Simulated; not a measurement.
This input was run:

```
crystal:
  lattice:
    - [3.4448781675, 0.0, 0.0]
    - [-1.7224390837, 2.983352006, 0.0]
    - [0.0, 0.0, 32.0]
  atoms:
    - { symbol: Mo, position: [0.0, 0.0, 0.5] }
    - { symbol: Te, position: [0.3333333333, 0.6666666667, 0.5586699679] }
    - { symbol: Te, position: [0.6666666667, 0.3333333333, 0.4413300321] }
  periodic: [true, true, false]
basis:
  ecutwfc: 420
kpoints:
  mp_grid: { grid: [12, 12, 1] }
hamiltonian:
  xc: pbe
  dispersion: d3bj
scf:
  occupations: { method: gaussian, width: 0.1 }
output:
  forces: true
  stress: true
  eigenvalues: true
  write_density: true
  write_potential: true
  elf: true
  volumetric_format: npy
relax:
  adjacent_minimum: "off"
  f_tol: 0.005
  max_steps: 80
  cell: { stress_2d_tol: 0.02 }
```

Launched with:
```bash
dft run input.yaml --threads 2 --pin off --max-ram 5120MiB --backend cpu --events-out ev --progress --plain --runs-dir out
```

What does the potential across the slab give for the work function?

The work function is 4.18 eV, the same on both faces. The two vacuum levels agree, so the slab has no net dipole along its normal. The outermost atoms are 3.8 Å apart, which leaves 28.2 Å of vacuum in a cell 32.0 Å high.

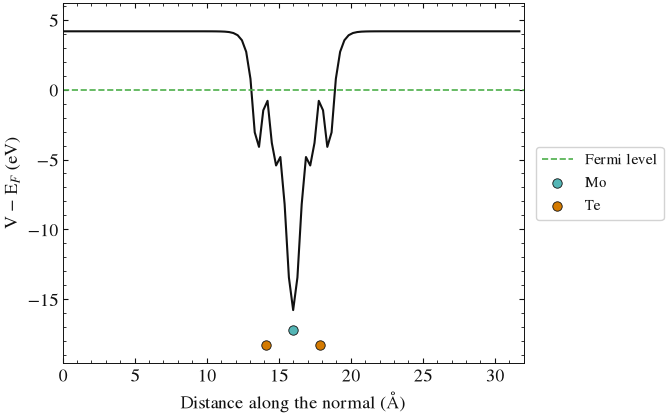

Plane-averaged electrostatic potential energy of an electron across the slab; circles at the bottom mark the heights of the atoms (positions after relaxation).

A run of the PBE+D3(BJ) cell relaxation behind this (3 atoms in its input) took 6.4 s of wall time on 2 threads of AMD EPYC 9R45 (Zen 5), with a peak memory of 0.68 GiB. The host was shared, so the time is rough. The program was a development build.
